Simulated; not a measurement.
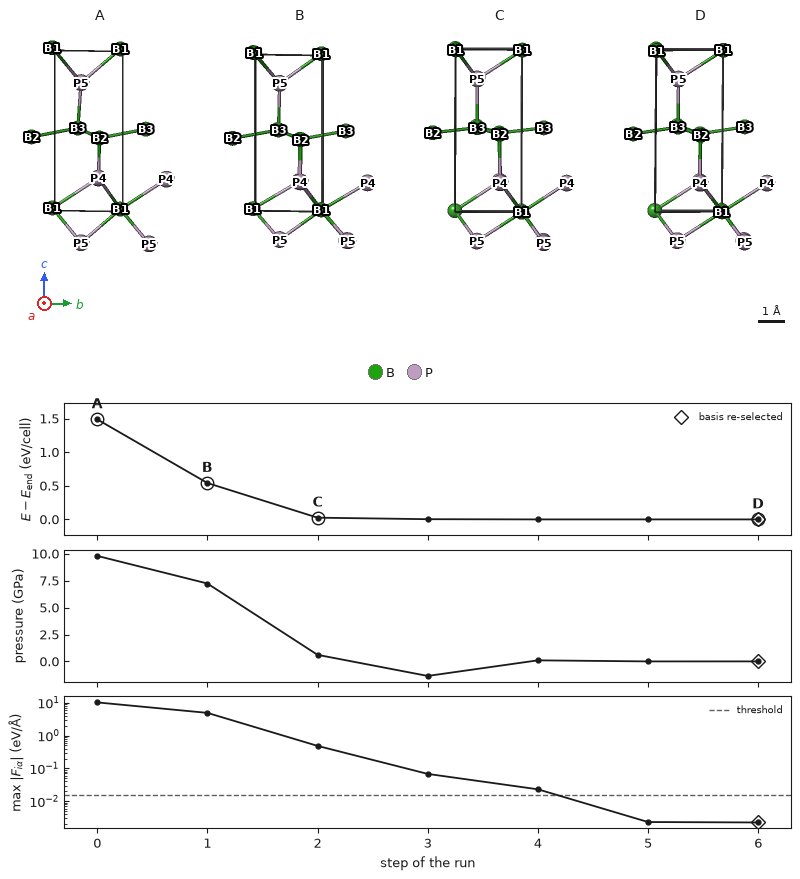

Frames of a relaxation of crystalline B$_{3}$P$_{2}$ (built on the A-type sesquioxide_164 type) (coarse preliminary run), marked on the history of the run. The picture is a ball-and-stick view of the cell of the calculation, seen along the a axis.

Theory: DFT PBE, scalar-relativistic, plane waves, PAW. Set-up: plane-wave cutoff 420 eV; k-point mesh 12 × 12 × 4; occupations gaussian; smearing width 0.1 eV; no spin polarisation; cell and atoms relaxed; force threshold 0.015 eV/Å; at most 120 steps.

Q: What happens along the run?

A: P5 moves most relative to the cell: 0.20 Å along [−3 −3 1]. By element the largest moves are P 0.20 Å, B 0.13 Å. Cell: a 3.076 → 3.068 Å (−0.3 %), b 3.122 → 3.068 Å (−1.7 %), c 6.347 → 6.400 Å (+0.8 %), α 92.0° → 90.0°, β 87.6° → 90.0°, γ 120.4° → 120.0°. Volume −0.6 %. Among the contacts that change: P4–P5 3.289 → 2.911 Å, B2–P4 1.585 → 1.902 Å, B1–P5 2.362 → 2.114 Å, B2–B3 1.913 → 1.794 Å. Bond angles that change, for instance: P5–B1–P5 81.6° → 93.0°, B1–P5–B1 81.6° → 93.0°, B1–P5–B3 133.8° → 123.1°. The space group (tolerance 0.01 Å) goes from P1 (No. 1) to P-3m1 (No. 164). Over 5 accepted moves (6 points after the start) the energy falls by 1.489 eV per cell of the calculation. The largest force component goes from 10 to 0.0023 eV/Å. Pressure: 9.80 GPa at the start and 0.01 GPa at the end. At 1 point the geometry stayed and the basis and grid were re-selected for the new cell (energy shift of less than 0.05 meV per cell of the calculation at most each time). The run took 95 s on 1 thread of Intel(R) Xeon(R) 6975P-C (Granite Rapids) (shared host), peak memory 0.62 GiB. Energy changes below include the shifts from bases selected anew. From step 0 to 1: P5 moves most (0.13 Å), volume −1.3 %, energy −0.947 eV per cell of the calculation. From step 1 to 2: B2 moves most (0.14 Å), volume −0.4 %, energy −0.516 eV per cell of the calculation. From step 2 to 6: B3 moves most (0.03 Å), volume +1.0 %, energy −25.8 meV per cell of the calculation.

```
step  E − E(0), meV/atom  largest force component, eV/Å  pressure, GPa  volume, Å³/atom                      note
   0                0.00                        10.1994           9.80           10.500                          
   1             -189.37                         4.8975           7.24           10.366                          
   2             -292.55                         0.4846           0.62           10.326                          
   3             -297.06                         0.0680          -1.34           10.536                          
   4             -297.70                         0.0231           0.11           10.427                          
   5             -297.71                         0.0023           0.01           10.433                          
   6             -297.72                         0.0023           0.01           10.433  same geometry, new basis
```
